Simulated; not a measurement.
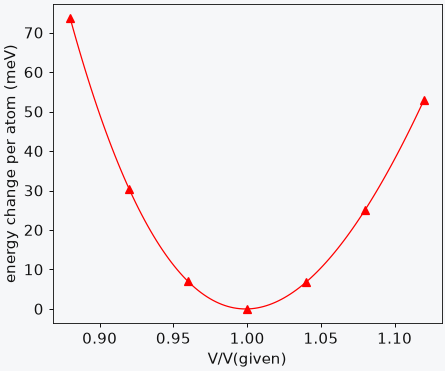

Plotted: energy change per atom against V/V(given).

Computed with an electronic-structure code: plane-wave DFT, scalar-relativistic PAW made under PBE with cores redone for the functional, no dispersion; the given relaxed cell is scaled uniformly, energy at zero smearing counts from the unscaled cell, pressure at the given Fermi-Dirac smearing is positive in compression. Level: PBEsol, no spin polarisation.

For which of these solids was it computed?
A. Cr, P6_3/mmc (No. 194), 11.5 Å³/atom
B. As, Fd-3m (No. 227), 27.2 Å³/atom
C. Cs, Fm-3m (No. 225), 110.4 Å³/atom

B, As: energy change per atom from 0.00 meV to 73.66 meV, V0 27.16 Å³/atom, B0 50.7 GPa. The others give: Cs, energy change per atom from 0.00 meV to 10.91 meV, V0 109.7 Å³/atom, B0 2.08 GPa; Cr, energy change per atom from 0 meV to 161 meV, V0 11.48 Å³/atom, B0 257 GPa.

For Cr, limits of the calculation: held non-magnetic: a magnetic state may lie lower.

Time and hardware: 21 timed runs behind this (PBEsol equation of state) needed 0.54 to 1.8 s of wall time each (median 0.95 s), on 2 threads of various AMD EPYC, Arm Neoverse and Intel Xeon processors. The hosts were shared, and the program was a development build.
